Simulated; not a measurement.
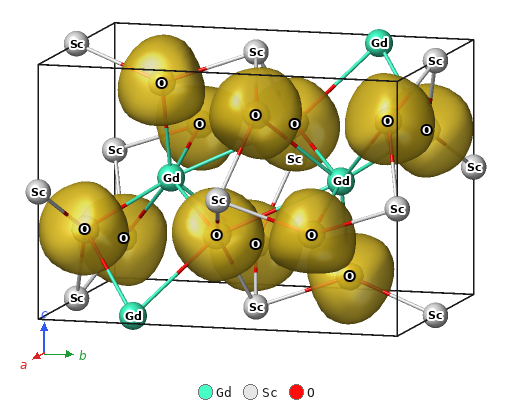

The picture shows: GdScO$_{3}$. Isosurface of the ELF at 0.6 (yellow), seen at an oblique angle. Only the valence region is drawn (cores and ρ < 0.01 e/Å³ removed). Sticks mark near contacts.

Space group Pnma; a generated structure, not necessarily the stable one; computed without spin polarisation.

Method: DFT PBEsol, scalar-relativistic, plane waves, PAW.

In a PAW calculation such maps are meaningful between the atoms, not at the nuclei.

```xyz
20
Lattice="5.6951 0.0000 0.0000 0.0000 7.8589 0.0000 0.0000 0.0000 5.4211" Properties=species:S:1:pos:R:3 pbc="T T T"
Gd    5.3322    1.9647    0.1059
Gd    0.3629    5.8942    5.3153
Gd    3.2104    5.8942    2.8164
Gd    2.4847    1.9647    2.6047
Sc    2.8476    0.0000    0.0000
Sc    2.8476    3.9294    0.0000
Sc    0.0000    0.0000    2.7106
Sc    0.0000    3.9294    2.7106
O     3.1563    1.9647    4.7307
O     2.5388    5.8942    0.6904
O     5.3863    5.8942    2.0202
O     0.3088    1.9647    3.4009
O     1.7378    7.3387    3.7523
O     3.9573    3.4093    1.6688
O     1.1097    0.5202    1.0418
O     4.5854    4.4496    4.3794
O     3.9573    0.5202    1.6688
O     1.7378    4.4496    3.7523
O     4.5854    7.3387    4.3794
O     1.1097    3.4093    1.0418
```

Q: Identify the bonds, lone pairs and shells in this picture.

A: The surface consists of twelve regions wrapped around O (the valence shell of each), counted in one cell of 20 atoms. Any copies at cell faces, edges or corners count once. Profiles from the grid: Sc–O (2.07 Å): the ELF peaks at about 0.85 in the valence shell of O, 0.6 Å from its nucleus, and drops to about 0.15 between the two atoms (no localised pair shows between them). Gd–O (2.23 Å): the ELF peaks at about 0.80 in the valence shell of O, 0.6 Å from its nucleus, and drops to about 0.20 between the two atoms (no shared electron pair shows on this line).

Q: Does the calculation make it a metal, or give it a gap?

A: It has no gap at the Fermi level in this calculation; for some compounds with open d or f shells that is a failure of the functional, or of the magnetic order tried, and not a property.

Time and hardware: the PBEsol cell relaxation behind this (20 atoms in its input) took 59 s of wall time on 8 threads of Intel Xeon 6975P-C (Granite Rapids), with a peak memory of 1.8 GiB. The command was `dft run input.yaml --threads 8 --pin off --max-ram 24576MiB --backend cpu --events-out ev --progress --plain --runs-dir out`. The host was shared, so the time is rough. The program was a development build.
